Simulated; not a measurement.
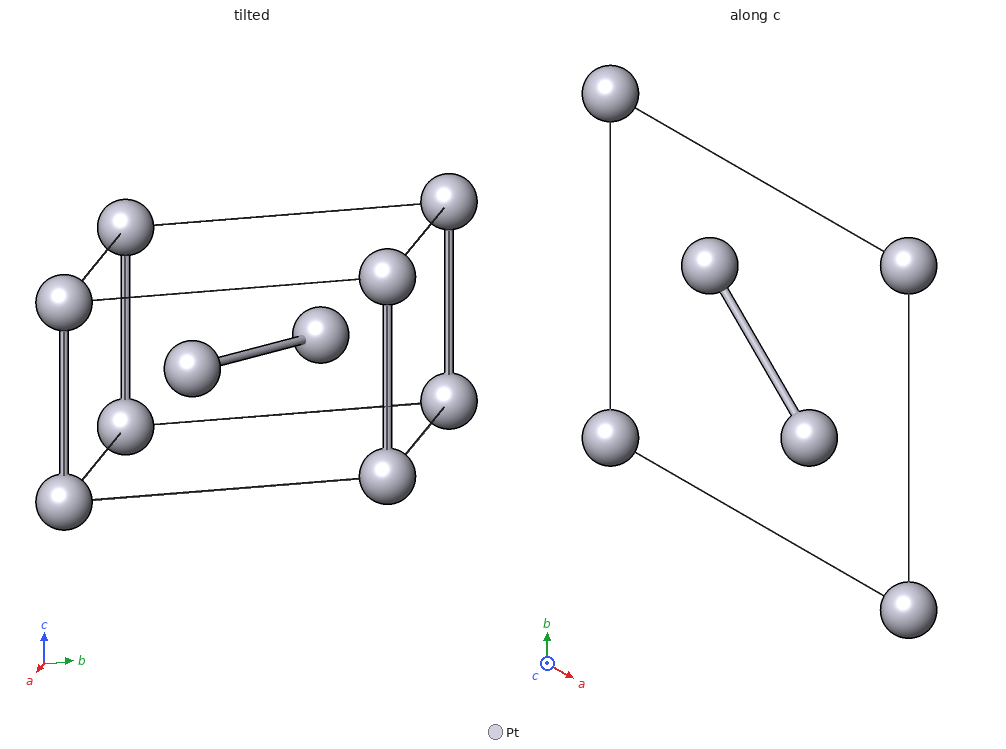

Ball-and-stick model, viewed slightly off an axis and along the c axis. The edges of the conventional unit cell are marked.

The lattice constants are a = 4.501 Å, b = 4.501 Å, c = 2.679 Å, α = 90.00°, β = 90.00°, γ = 120.00°.

Q: How many atoms count towards one cell?

A: 3 (platinum), counting shared atoms by their share.

Q: Identify the space group.

A: P6/mmm (No. 191), with Pt on 1a and Pt on 2d.

Q: Give the prototype.

A: Ω phase (AlB₂-like).

Origin of the cell: a textbook structure type filled with this element (whether it is the usual form wasn't checked). The geometry was optimised with DFT r2SCAN, scalar-relativistic, plane waves, PAW.

Time and hardware: the r2SCAN cell relaxation behind this (3 atoms in its input) took 2.1 min of wall time on one thread (processor not recorded). The program was a development build.
